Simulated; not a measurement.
```xyz
16
Lattice="5.5934 0.0000 0.0000 -2.7967 4.8440 0.0000 0.0000 0.0000 10.2698" Properties=species:S:1:pos:R:3 pbc="T T T"
Hf    1.8522    3.2394    1.2758
Hf    3.7315    0.0156    8.9940
Hf    3.7142    3.2238    8.9940
Hf   -0.9348    4.8284    1.2758
Hf    1.8619    0.0156    6.4107
Hf   -1.8523    3.2394    3.8591
Hf    0.9174    1.6203    3.8591
Hf    0.9348    4.8284    3.8591
Hf    1.8793    3.2238    6.4107
Hf    4.6490    1.6046    6.4107
Hf   -0.9175    1.6203    1.2758
Hf    0.9445    1.6046    8.9940
O     0.0000    0.0000    0.0000
O     0.0000    3.2294    2.5675
O     0.0000    0.0000    5.1349
O     2.7967    1.6147    7.7024
```

Space group P-31c; a generated structure, not necessarily the stable one.

These are results of an electronic-structure code, DFT PBE, scalar-relativistic, plane waves, PAW, not measurements.

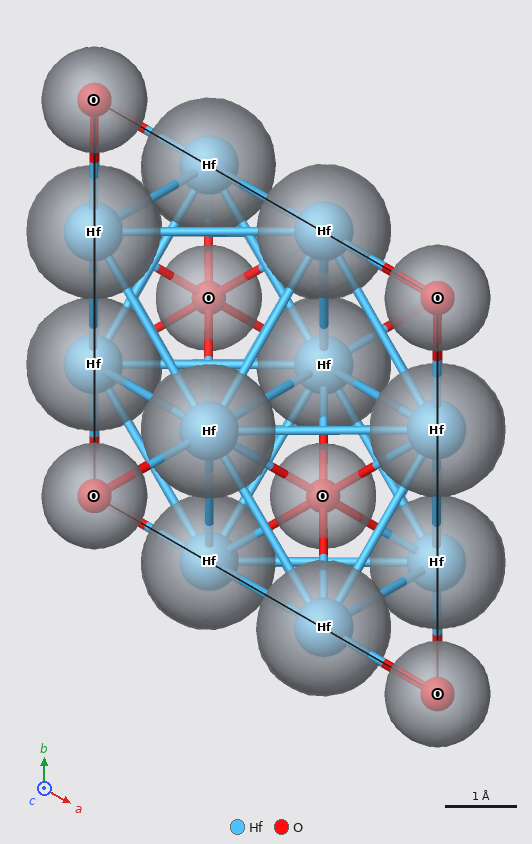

Hf$_{3}$O. Isosurface of the valence pseudo-density at 1 e/Å³ (grey), seen along the c axis. Sticks mark near contacts.

In a PAW calculation such maps are meaningful between the atoms, not at the nuclei.

### How is the density connected at this value?

At this value the density breaks into separate islands; it holds about 80 % of the electrons treated as valence (semicore included). It bridges none of the near contacts. It is pinched off along the sampled Hf–O (2.26 Å), Hf–Hf (3.16 Å), Hf–Hf (3.20 Å) and Hf–Hf (3.26 Å) contacts. On the grid the lowest density along these lines, outside the cores, is 0.43 e/Å³ (Hf–O, 2.26 Å), 0.18 e/Å³ (Hf–Hf, 3.16 Å), 0.19 e/Å³ (Hf–Hf, 3.20 Å) and 0.18 e/Å³ (Hf–Hf, 3.26 Å).

### Metal or insulator at this level of theory?

It has no gap at the Fermi level in this calculation.

Time and hardware: the PBE single point behind this (16 atoms in its input) took 5.6 min (wall time) on one thread of Arm Neoverse V2, with a peak memory of 1.7 GiB. Launch command: `dft run input.yaml --threads 1 --pin off --max-ram 2560MiB --backend cpu --events-out ev --progress --plain --runs-dir out`. The host was shared with other jobs. The program was a development build.
